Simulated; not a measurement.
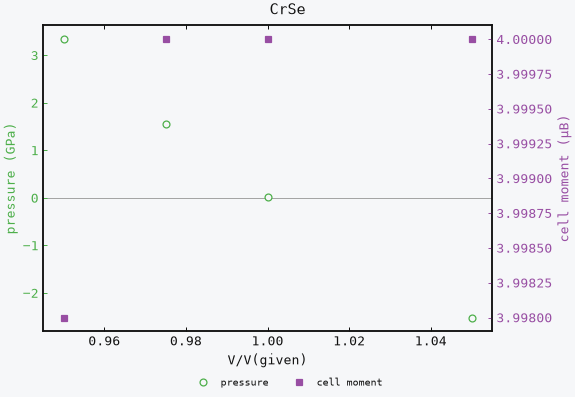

The picture above shows the pressure and cell moment against V/V(given) for CrSe, space group F-43m (No. 216) (cell built by us, not taken from a database).

Structure:
```xyz
2
Lattice="0.0000 2.9039 2.9039 2.9039 0.0000 2.9039 2.9039 2.9039 0.0000" Properties=species:S:1:pos:R:3 pbc="T T T"
Cr    0.0000    0.0000    0.0000
Se    1.4520    1.4520    1.4520
```

Computed with an electronic-structure code: periodic Kohn-Sham DFT of a crystal at fixed atoms, scaled to the stated factor times the given cell; pressure positive in compression. Level: PBE, collinear spin. The state reached is ferromagnetic.

- method: frozen-core PAW
- relativity: scalar
- k mesh: 10×10×10
- occupations: Fermi–Dirac
- smearing width: 0.08 eV
- wave cutoff: 420 eV
- PAW set: soft_2

V(given) is 24.49 Å³/atom.

The point at V/V(given) 1.025 is left out of the plot. What does the calculation give there?

| V/V(given) | pressure (GPa) | cell moment (μB) |
| --- | --- | --- |
| 1.025 | −1.341 | 4.000 |

Limits of the calculation: the moment on Cr can depend on the start.

Timing: 5 timed runs behind this (inputs of 2 atoms) took 14 to 43 s of wall time each (median 16 s), on one thread of Arm Neoverse V1. Launch command: `dft run input.yaml --threads 1 --pin off --max-ram 3072MiB --backend cpu --events-out ev --progress --plain --runs-dir out`. The hosts were shared with other jobs. The program was a development build.
